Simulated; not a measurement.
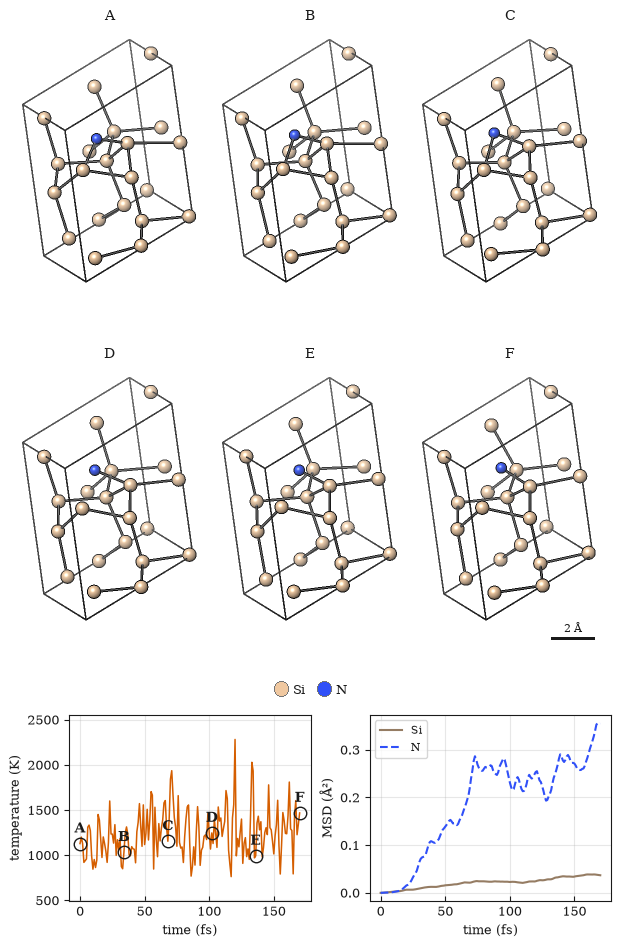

Molecular dynamics of Si with an interstitial N (17 atoms in the cell), 170 fs long. Frames (A at 0 fs, B at 34 fs, C at 68 fs, D at 102 fs, E at 136 fs, F at 170 fs) and the history of the run. The picture is a ball-and-stick view of the reduced simulation cell, seen slightly off an axis. Bonds to atoms that aren't drawn are left out. Lengths and directions refer to the drawn axes.

All numbers below come from DFT PBE-D3(BJ), scalar-relativistic, plane waves, PAW. Set-up: plane-wave cutoff 420 eV; k-point mesh 2 × 2 × 2; Fermi-Dirac smearing 0.05 eV; spin collinear; low-accuracy preset; Langevin thermostat (NVT); set temperature 1200 K; time step 1 fs; friction 0.5 per fs.

> What do the frames and curves show?

Root-mean-square distances from the starting positions over the second half, with the common drift of all atoms taken out: N 0.51 Å, Si 0.17 Å. Against the typical shortest distance between atoms in the first frame, about 2.3 Å these are large excursions, but over 170 fs one can't yet tell strong vibration from the start of diffusion. Over the second half the temperature averages 1261 K (spread ±275 K). The potential energy still changes at the end, so equilibrium isn't shown. The potential energy in the second half lies on average 82.8 meV per atom above the first frame. The friction is so strong that the slow modes are overdamped, and the motion no longer resembles free dynamics.

Limits of the set-up: the k-point mesh may be coarse for a cell with partly filled bands; the program's low-accuracy preset was used; the periodic images lie only 7.7 Å apart, so the values are limited by the cell's size.

Time and hardware: the PBE-D3(BJ) dynamics run behind this (17 atoms in its input) took 20 min (wall time) on one thread of Arm Neoverse V1, with a peak memory of 0.66 GiB. Command: `dft run input.yaml --threads 1 --pin off --max-ram 3072MiB --backend cpu --events-out ev --progress --plain --runs-dir out`. The host was shared with other jobs. The program was a development build.
